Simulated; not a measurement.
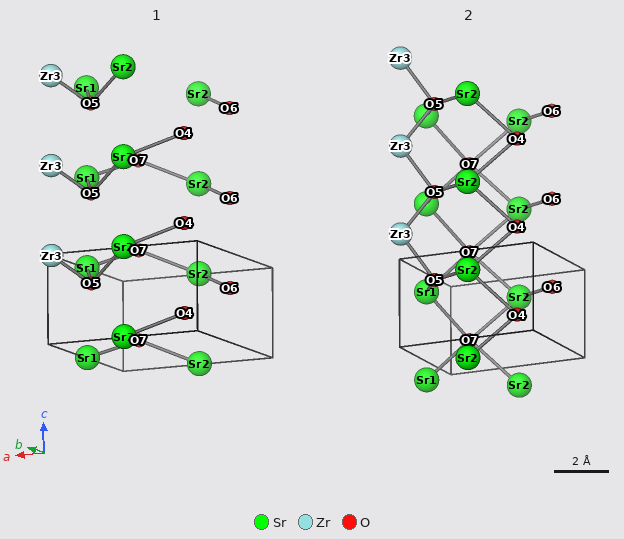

Two geometries of a crystal of Sr2ZrO4 (built on the Cu2WS4-111 type type), drawn at one scale. One is the start of a relaxation, the other its converged end. Style: ball-and-stick. Shown: the cell of the calculation, repeated 1 × 1 × 3 with one cell outlined, from a free direction.

All numbers below come from DFT, PBEsol, plane waves, PAW. Set-up: plane-wave cutoff 420 eV; k-point mesh 4 × 4 × 6; occupations fermi dirac; smearing width 0.05 eV; no spin polarisation; cell and atoms relaxed; force threshold 0.01 eV/Å; at most 120 steps.

Which of the two is the end point?

Structure 2 is the relaxed one. Case: shaken. Zr3 moves most relative to the cell: 1.00 Å along +c. By element the largest moves are Zr 1.00 Å, Sr 0.76 Å, O 0.28 Å. Cell: a 6.305 → 6.131 Å (−2.8 %), b 6.367 → 6.131 Å (−3.7 %), c 3.436 → 3.360 Å (−2.2 %), β 89.7° → 90.0°, γ 90.7° → 106.6°. Volume −12.2 %. Among the contacts that change: Sr2–Zr3 4.787 → 3.496 Å, Sr1–Zr3 4.735 → 3.496 Å, Sr2–Zr3 (another image) 4.657 → 3.496 Å, Zr3–O6 3.189 → 2.150 Å. New near contacts form, among them: Sr1–O4 (3.38 → 2.51 Å), Sr1–O7 (3.39 → 2.51 Å), Sr2–O4 (3.39 → 2.51 Å), Sr2–O7 (3.47 → 2.51 Å). Among the angles between lasting bonds that change: O4–Zr3–O7 124.2° → 180.0°, O5–Zr3–O6 125.0° → 77.2°, O5–Sr1–O6 135.1° → 180.0°. The space group (tolerance 0.01 Å) goes from P1 (No. 1) to Cmmm (No. 65). Over 14 accepted moves (17 points after the start) the energy falls by 434 meV per atom. Largest force component: 2.6 eV/Å at the start, 0.0012 eV/Å at the end. The pressure goes from −0.63 to 0.01 GPa. The line search rejected the trial step at point 1 of the run, counted from 0. The SCF was repeated twice at an unchanged geometry on a basis and grid sized afresh for the cell, which shifted the energy by 2.2 meV per atom at most. The run took 100 s on 4 threads of Arm Neoverse V2, with other jobs on the host, peak memory 0.53 GiB.
